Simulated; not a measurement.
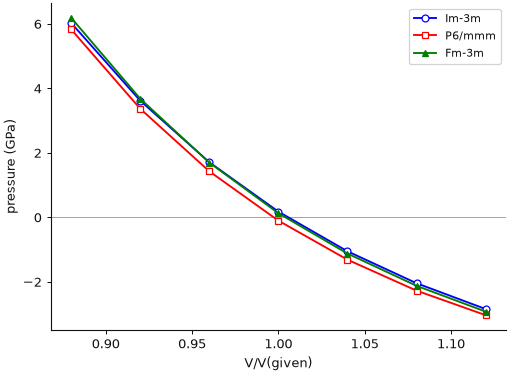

Plotted: pressure against V/V(given), with one curve for each structure, for Pb.

Computed with an electronic-structure code: plane-wave DFT, scalar-relativistic PAW made under PBE with cores redone for the functional, no dispersion; the given relaxed cell is scaled uniformly, energy at zero smearing counts from the unscaled cell, pressure at the given Fermi-Dirac smearing is positive in compression. Level: RPBE, no spin polarisation.

| setting | value |
| --- | --- |
| wave cutoff | 420 eV |
| smearing width | 0.1 eV |

Settings that differ: Im-3m: k mesh 12×12×12; P6/mmm: k mesh 8×8×12; Fm-3m: k mesh 17×17×17; V(given) differs: Im-3m 33.20 Å³/atom, P6/mmm 33.56 Å³/atom, Fm-3m 33.19 Å³/atom.

The numbers behind the figure:

Im-3m:
| V/V(given) | pressure (GPa) |
| --- | --- |
| 0.88 | 6.03 |
| 0.92 | 3.62 |
| 0.96 | 1.71 |
| 1.00 | 0.18 |
| 1.04 | −1.05 |
| 1.08 | −2.04 |
| 1.12 | −2.84 |

P6/mmm:
| V/V(given) | pressure (GPa) |
| --- | --- |
| 0.88 | 5.83 |
| 0.92 | 3.37 |
| 0.96 | 1.43 |
| 1.00 | −0.10 |
| 1.04 | −1.31 |
| 1.08 | −2.27 |
| 1.12 | −3.03 |

Fm-3m:
| V/V(given) | pressure (GPa) |
| --- | --- |
| 0.88 | 6.19 |
| 0.92 | 3.68 |
| 0.96 | 1.70 |
| 1.00 | 0.13 |
| 1.04 | −1.12 |
| 1.08 | −2.12 |
| 1.12 | −2.92 |

Cost: 21 timed runs behind this (RPBE equation of state) needed 0.78 to 7.7 s of wall time each (median 1.6 s), on 2 to 4 threads (processor not recorded). The program was a development build.
